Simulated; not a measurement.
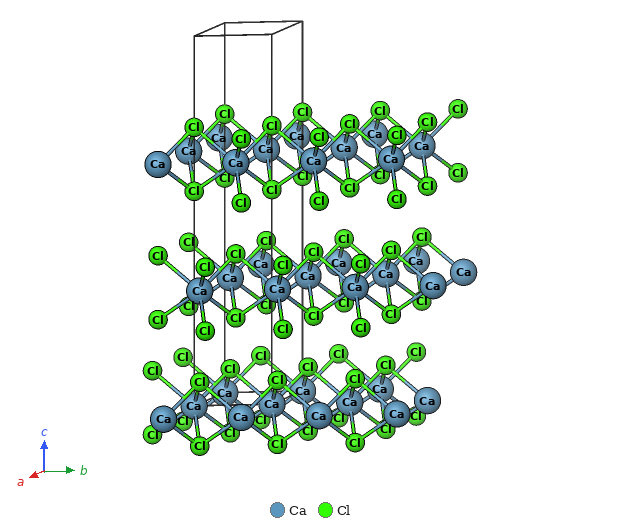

The compound is CaCl₂ (space group R3m, No. 160), taken as the input geometry of an electronic-structure calculation (not necessarily at equilibrium); the starting structure was generated, so it need not be a known form of this composition.

Bonds are taken as Ca–Cl below 3.1 Å. Simplification: prune 0- and 1-connected atoms, fold 2-connected ones into links.

**What kind of net remains, and which atoms are its nodes?**

A binodal (3,6)-connected, two-periodic (layers) net: Cl is a 3-connected node; Ca is a 6-connected node, in the ratio 2:1.

**Name the underlying net.**

It is the net of the trigonal-prismatic layers of 2H-MoS2.

**How do the layers lie?**

The layers lie parallel to (001).

**How many nodes does the smallest cycle have?**

Four.

Run time: the PBE single point behind this (3 atoms in its input) took 4.8 s (wall time) on 4 threads (processor not recorded). The program was a development build.
